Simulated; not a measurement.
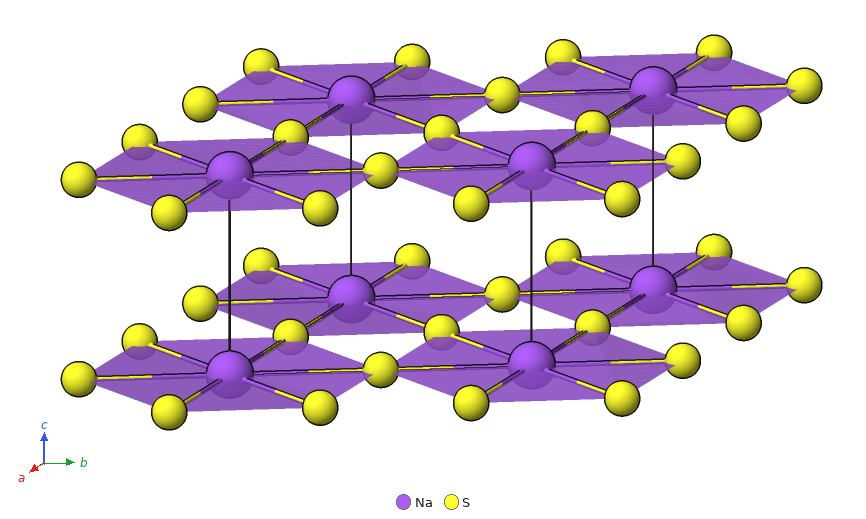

Polyhedral representation of a periodic structure, projected slightly off an axis. The wireframe shows the conventional unit cell. A few atoms beyond the faces are included. Cell: a = 5.27 Å, b = 5.27 Å, c = 3.59 Å, α = 90.00°, β = 90.00°, γ = 120.00°.

The structure comes from a random cell made by a generator, so it need not be a real form of the compound. Earlier steps of the study may have refined or changed the cell and positions. The program was used for an electronic-structure calculation on it.

> Explain the picture.

The compound is NaS3. The structure has P6/mmm (No. 191) symmetry and a primitive hexagonal lattice. The cell comprises 1 formula unit: 1 Na, 3 S. The Na atoms are each bonded to six S at about 2.6 Å. Each S has two Na in a linear arrangement at about 2.6 Å. The contacts within bonding distance build NaS3 layers parallel to (001).

Method: DFT PBE, scalar-relativistic, plane waves, PAW; wavefunction cutoff 420 eV, a 12×12×14 mesh of k-points, Gaussian smearing of 0.1 eV, no spin polarisation.

> Predict the gap.

No gap: in this calculation bands cross the Fermi level.

> State the Bader charges by element.

Na +0.84 e; S -0.28 e.

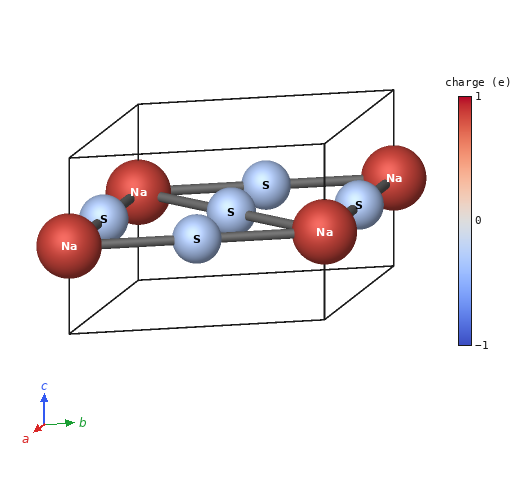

The atoms coloured by those charges. The run's cell of 4 atoms is drawn, so axes and origin can differ from the first picture.

> Is this an equilibrium geometry for the method given?

Yes. All forces vanish to within 0.01 eV/Å. The pressure is 0.0 GPa, close to zero.

The PBE single point behind this (4 atoms in its input) took 47 s (wall time) on one thread of Arm Neoverse V2, with a peak memory of 0.56 GiB. Command: `dft run input.yaml --threads 1 --pin off --max-ram 2048MiB --backend cpu --events-out ev --progress --plain --runs-dir out`. The host was shared, and the program was a development build.
